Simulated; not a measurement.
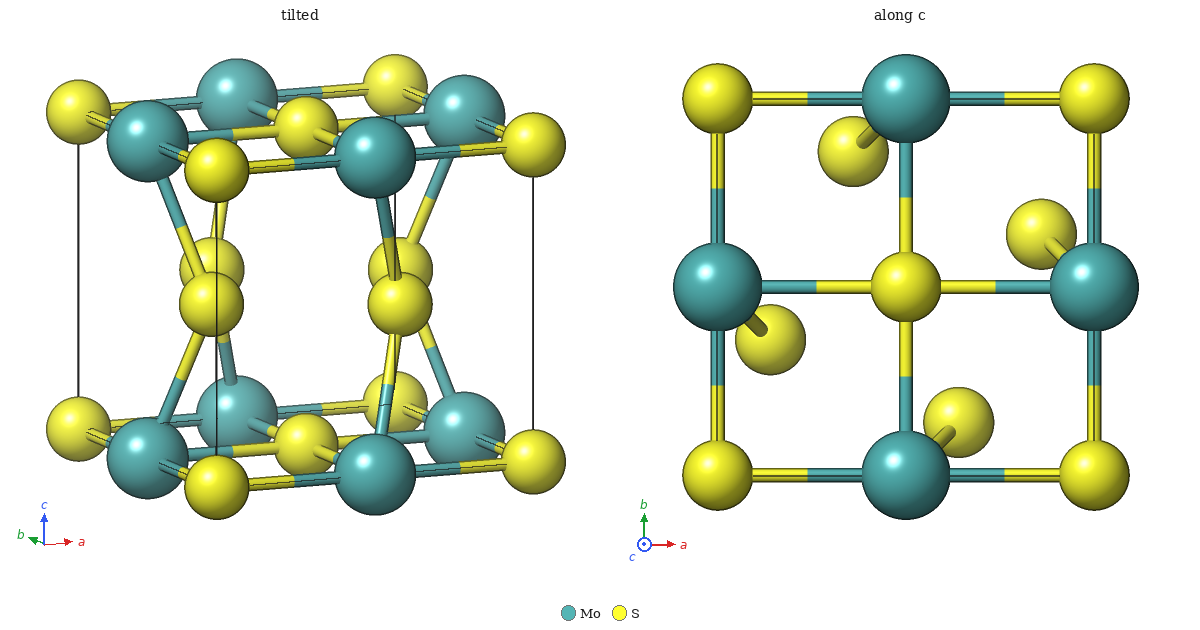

The structure above is drawn in ball-and-stick style and viewed slightly off an axis and along the c axis. One conventional unit cell is outlined, and atoms on its boundary appear in each equivalent place. Cell: a = 5.21 Å, b = 5.21 Å, c = 4.86 Å, α = 90.00°, β = 90.00°, γ = 90.00°.

It derives from a structure type filled with these elements by a generator (whether the compound takes this form wasn't checked). Earlier steps of the study may have refined or changed the cell and positions. It was the input of a calculation with the program.

Q: State composition, symmetry and coordination.

A: The solid is MoS3. Space group: P4/mbm (No. 127). Lattice: primitive tetragonal. Counting shared atoms by their share gives 2 Mo, 6 S, or 8 atoms. Around each Mo lie eight S at about 2.6 Å. S takes two kinds of site: 4h with two Mo and one S (about 2.6 Å to Mo, 2.1 Å to S); 2a with four Mo in a square planar arrangement at about 2.6 Å. The bonds build a three-dimensional framework.

All computed values are from the program, DFT PBE, scalar-relativistic, plane waves, PAW. Settings: cutoff 420 eV, k-point mesh 8×8×8, Gaussian smearing of 0.1 eV, collinear spins.

Q: Which atoms carry magnetic moments in this run, and how do they order?

A: The state reached is ferromagnetic. Sizes: Mo 1.3 μB; net moment 3.2 μB in the run's cell of 8 atoms.

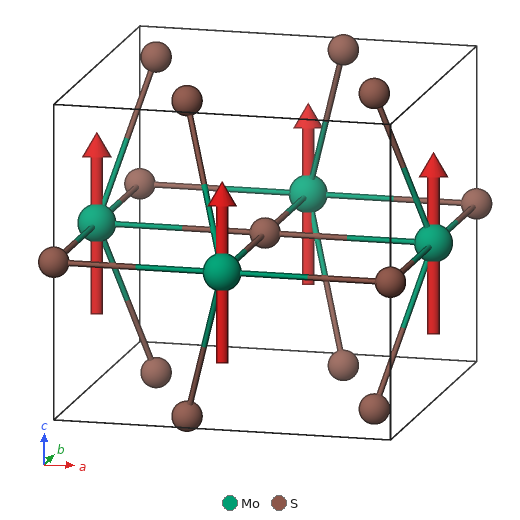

Site moments above 0.25 μB as arrows, small induced ones on non-metal atoms left out (red along the largest or up, blue against, purple across). The run's cell of 8 atoms is drawn, so axes and origin can differ from the first picture.

Q: Is the electronic structure metallic or gapped?

A: No gap: in this calculation bands cross the Fermi level.

Q: Give the Bader charge of each element.

A: Mo +1.27 e; S -0.75 to -0.26 e.

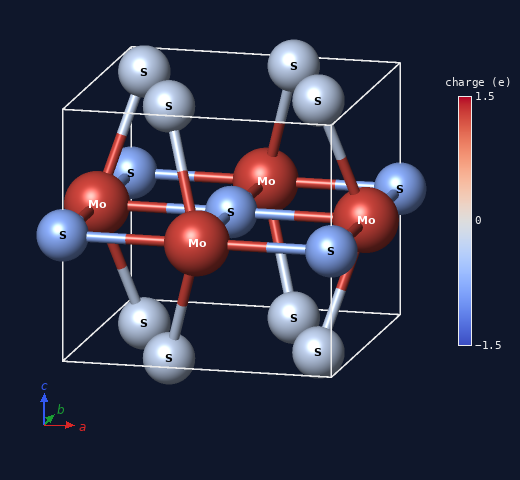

The atoms coloured by those charges. The run's cell of 8 atoms is drawn, so axes and origin can differ from the first picture.

Q: Is the structure in equilibrium?

A: Yes. All forces vanish to within 0.01 eV/Å. The pressure is 0.0 GPa, close to zero.
